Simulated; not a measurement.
**Run report: Rb, single-point calculation**

The run: single-point calculation of Rb (Pm-3m, 1 atom in the cell). Method and program: DFT, LDA (PW92), plane waves (420 eV) with PAW, scalar-relativistic, no spin polarisation.

It belongs to a series of runs on one base structure; here: volume × 1.08. Figures and captions count atoms from 1; the log counts them from 0 in places.

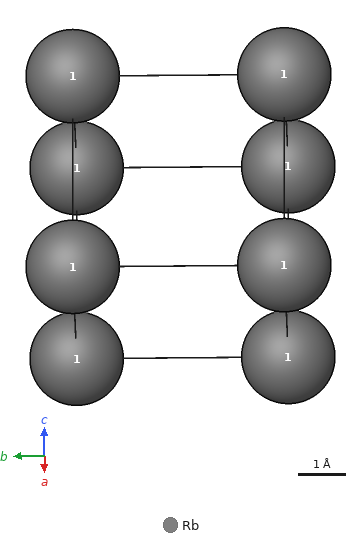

*The structure as given in the input (spheres-only view of the cell of the calculation, seen at an oblique angle; atoms are numbered from 1 in the order of the input).*

### Key numbers

| quantity | value |
| --- | --- |
| outcome | converged |
| space group (tolerance 0.01 Å) | Pm-3m (221) |
| electrons treated | 9 |
| free energy | −3170.6679 eV |
| Fermi energy | 1.703 eV |
| pressure | −0.20 GPa |
| hardware | 2 threads of Intel Xeon (Granite Rapids), 192 GiB of memory available, shared host |
| wall time | 0.63 s (CPU time 1 s) |
| peak memory | 0.36 GiB |

### Remarks

Warnings of the run: the PAW datasets were made with another functional.

### The input
```yaml
crystal:
  lattice:
    - [4.5089850766, 0.0, 0.0]
    - [0.0, 4.5089850766, 0.0]
    - [0.0, 0.0, 4.5089850766]
  atoms:
    - { symbol: Rb, position: [0.0, 0.0, 0.0] }
hamiltonian:
  xc: lda
  pseudopotentials:
    kind: paw
    paw:
      Rb: "pseudopotentials/Rb.paw"
basis:
  ecutwfc: 420
  fft_grid_basis: typed
kpoints:
  mp_grid: { grid: [8, 8, 8], shift: [0, 0, 0] }
magnetization:
  spin_polarized: false
scf:
  occupations: { method: fermi_dirac, width: 0.1 }
  lower_state_search: "off"
output:
  stress: true
  write_density: true
  write_potential: true
  elf: true
  volumetric_format: npy
```

Command:
```bash
dft run input.yaml --threads 2 --pin off --max-ram 5120MiB --backend cpu --events-out ev --progress --plain --runs-dir out
```

### Log
```
Warning: [file] the record states the generating functional pbe (its physics header spells it `PBE`), which answers neither for hamiltonian.xc's functional nor for the lda family's — results may be inconsistent (PPs are generated against a specific XC)
Engine: dft, x86_64-unknown-linux-gnu
Pseudopotentials: kind: paw
Pseudopotential: Rb, paw, valence charge 9, recommended cutoff 420 eV (normal), [file]
Functional definition: SPW92
  exchange = slater_x
  correlation = pw_c
Crystal: 1 atoms, lattice volume = 91.672 Å³
Basis set: ecut = 420 eV, 1791 PW (Γ)
Bands: 9, of which v1, the nominal top of the filled ones, is band 5 counted from 1 (4 counted from 0)
Symmetry: 48 space group operations
Space group: Pm-3m (ITA 221), of the structure as read, at distance tolerance 4.5e-5 Å
k-points: 35 of 512
Non-local potential: Rb, projectors of the file, l = 0: 3, l = 1: 2, l = 2: 2
PAW form: soft (Blöchl's): semilocal exchange-correlation on the pseudo side does not see the compensation charge
PAW frozen core: Rb, regenerated for the run's functional, and the local potential with it (the file was generated under x = pbe(κ = 0.804, μ = 0.2195149727645171), c = pbe(β = 0.06672455060314922))
PAW one-centre angular grid: Rb, 110 points (default); XC on 64 Gauss nodes
Initial density: superposition of atomic densities (neutral atoms: chi_scale 0, normalization atom), corrected by the library's trained network
Initial wavefunctions: pseudopotential atomic-orbital guess
Functional: x = slater, c = lda
SCF iter   1: F=—  HF=-3170.668278 eV  |F-HF|=—  |Δ(HF+E_count)|=         —  Δρ=2.80e-3  dr2=5.04e-3  ethr=1.77e-3  ⟨swp⟩=6.9  Hψ=2589  notcnv=0
preconditioner: auto → none  [metal: Δε(μ)=0.167 eV  Ē_g=3.381 eV  σ=0.100 eV  W_gap=0.39  n_scr=6 (ndim 8)  ℏωp=3.9 eV  f_vac=0.000  D(μ)=0.76/eV (n_scr^D=0)  sad-step TF]
SCF iter   2: F=—  HF=-3170.667817 eV  |F-HF|=—  |Δ(HF+E_count)|=   4.61e-4  Δρ=1.47e-3  dr2=2.06e-3  ethr=5.60e-5  ⟨swp⟩=1.8  Hψ=664  notcnv=0
SCF iter   3: F=—  HF=-3170.667906 eV  |F-HF|=—  |Δ(HF+E_count)|=   8.87e-5  Δρ=2.43e-4  dr2=8.58e-5  ethr=2.29e-5  ⟨swp⟩=2.2  Hψ=481  notcnv=0
SCF iter   4: F=—  HF=-3170.667923 eV  |F-HF|=—  |Δ(HF+E_count)|=   1.68e-5  Δρ=1.24e-4  dr2=1.57e-5  ethr=9.54e-7  ⟨swp⟩=2.0  Hψ=470  notcnv=0
SCF iter   5: F=—  HF=-3170.667916 eV  |F-HF|=—  |Δ(HF+E_count)|=   6.38e-6  Δρ=2.15e-5  dr2=4.21e-7  ethr=1.74e-7  ⟨swp⟩=2.4  Hψ=442  notcnv=0
SCF iter   6: F=-3170.667916 eV  HF=-3170.667916 eV  |F-HF|=2.49e-9  |Δ(HF+E_count)|=   2.16e-7  Δρ=1.83e-6  dr2=3.59e-9  ethr=1.11e-9  ⟨swp⟩=11.1  Hψ=2506  notcnv=0
SCF 1 converged in 6 iterations: F = -3170.667916 eV  dr2 = 3.59e-9
  greatest PAW one-centre occupation: 0.975 electrons in one spin orbital (limit 2), on the Rb atom at site 0 (counted from 0), in its partial waves of l = 0
SCF converged after 6 iterations
Free energy (F): -3170.667916 eV
Harris-Foulkes:  -3170.667916 eV  (|F-HF|=2.49e-9)
Internal energy: -3170.642172 eV  (E = F + TS)
E sigma→0 (E₀):  -3170.655044 eV
Entropy (-TS):   -0.025744 eV (-25.744 meV/atom)
Fermi energy:    1.703214 eV
--- Per-component energies (eV) ---
  E_band       = -121.728397
  E_kinetic    = 190.834174
  E_local      = -727.098396  (includes V_loc(G=0)·N_el)
  E_nonlocal   = 178.036191
  E_hartree    = 205.267438
  E_xc         = -127.320837
  E_vxc        = -134.107746  (∫ρ·V_xc dr)
  E_paw        = -2523.660027  (= ΣΔE_a)
  E_vpaw       = -39.926061  (= ΣTr[D̂ρ^β])
  E_aug_tail   = -0.000002  (compensation charges beyond the density's cutoff)
  E_ewald      = -366.971973
  E_core_change = 0.271259  (= ΣΔE_core)
  E_smearing   = -0.025744  (= −TS)
  E_closure    = 0.000000  (closes the sum)
  Σ components = -3170.667916   (vs F -3170.667916, Δ=0.00e0)
--- Stress (GPa, compression-positive) ---
       -0.195203      -0.000000       0.000000
        0.000000      -0.195203       0.000000
       -0.000000       0.000000      -0.195203
  P = ⅓ Tr σ = -0.1952 GPa (-1.952 kbar)
--- Band table (eV; the first three rows and the last of 35) ---
  k-point 0: bands = ["-27.2860", "-11.2989", "-11.2989", "-11.2989", "-0.2631", "3.9673", "3.9673", "7.6354", "7.6354"]
  k-point 1: bands = ["-27.2851", "-11.3222", "-11.2970", "-11.2970", "-0.1170", "3.9127", "4.0346", "6.9283", "6.9283"]
  k-point 2: bands = ["-27.2829", "-11.3775", "-11.2922", "-11.2922", "0.2997", "3.5348", "4.2149", "6.3375", "6.3375"]
  k-point 34: bands = ["-27.2678", "-11.4149", "-11.4149", "-11.4149", "3.5206", "3.5206", "3.5206", "5.5883", "5.9786"]
```

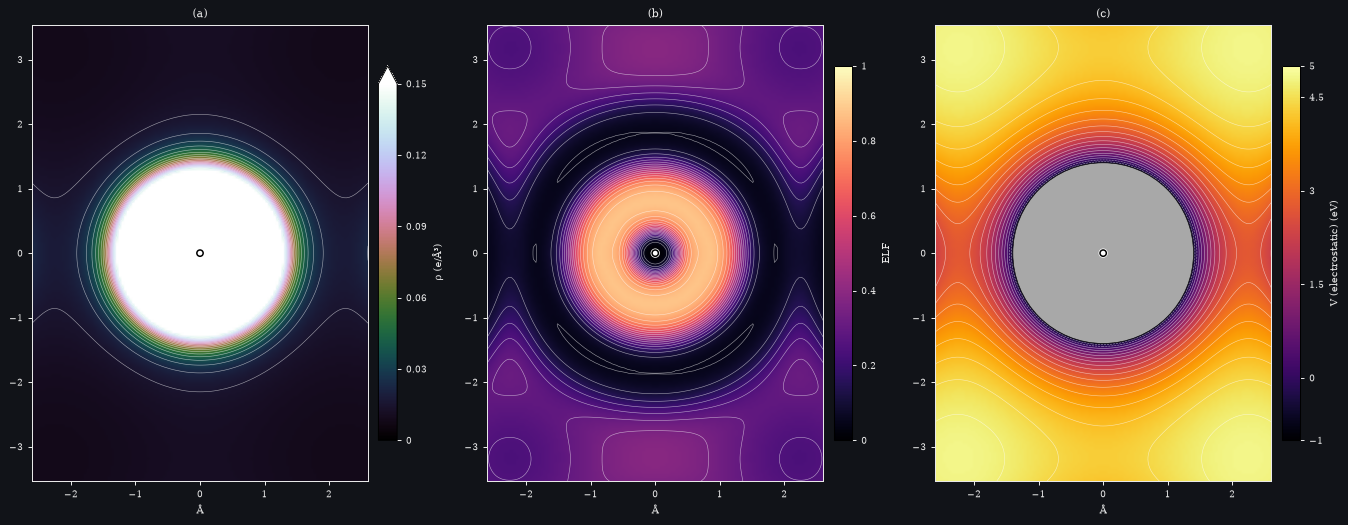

*(a) valence pseudo-density; (b) electron localisation function; (c) electrostatic potential (local pseudopotential plus Hartree) felt by an electron on the (101) plane of the conventional cell. Circles mark the nuclei in the plane (Rb). Grey discs, where drawn, cover atomic cores.*

Atoms in the plane: Rb. Away from the nuclei the density in this plane falls to 0.008 e/Å³ at its lowest. The strong features right at Rb lie inside the PAW spheres (semicore, d or f shells) and say nothing about bonding. Outside the cores the potential energy rises away from the atoms and is highest about 3.9 Å from the nearest atoms; outside the discs it spans about 5 eV, and its zero is arbitrary. In a PAW calculation such maps are meaningful between the atoms, not at the nuclei.
